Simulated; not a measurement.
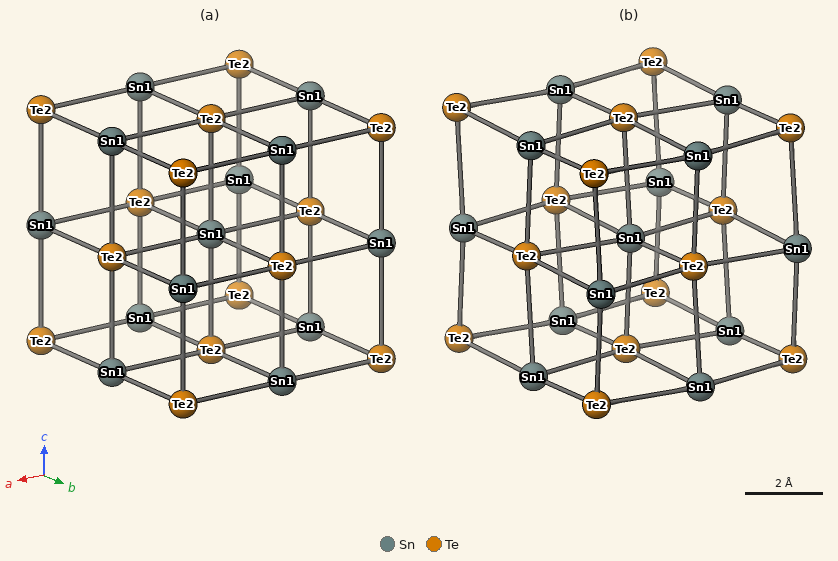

Left: crystalline SnTe (built on the rocksalt type). Right: the same structure after one change, at the same scale. Style: ball-and-stick. Shown: the conventional cell (4 times the calculation's cell), from a free direction. Lengths and directions refer to the drawn axes.

Method: DFT PBE, scalar-relativistic, plane waves, PAW. Set-up: plane-wave cutoff 420 eV; k-point mesh 10 × 10 × 10; occupations gaussian; smearing width 0.05 eV; no spin polarisation.

Q: What was changed?

A: The cell is strained by +1.8 % roughly along [3 3 −1], +0.2 % roughly along [1 −1 3], −2.6 % along [2 −3 −2] (volume −0.6 %) and atoms are displaced by 0.12 Å relative to the cell: Sn1 0.12 Å roughly along [0 3 −1], Te2 0.12 Å roughly along [0 −3 1]. No relaxation follows.

Q: How do the computed properties respond?

A: Among the bonded contacts that change: Sn–Te 3.205 → 2.966 to 3.402 Å. The space group (tolerance 0.01 Å) goes from Fm-3m (No. 225) to P1 (No. 1). The energy rises by 8.2 meV per atom. The pressure goes from 0.0 to 0.9 GPa. The principal stresses (compression positive) are 2.5 GPa roughly along [−1 3 0], 0.6 GPa roughly along c, −0.3 GPa roughly along [3 1 0]. The largest forces, 0.19 eV/Å, act on Sn1 and Te2; on Te2 it points roughly along [−1 3 0]. The forces mostly point back along the displacements (cosine −0.96). The gap on the k-mesh goes from 0.05 to 0.11 eV.

Of two timed runs behind this (PBE single point; inputs of 2 atoms), the shorter took 1.5 s of wall time and the longer 23 s, on 2 threads of Arm Neoverse V2. Launch command: `dft run input.yaml --threads 2 --pin off --max-ram 2662MiB --backend cpu --events-out ev --progress --plain --runs-dir out`. The hosts were shared, and the program was a development build.
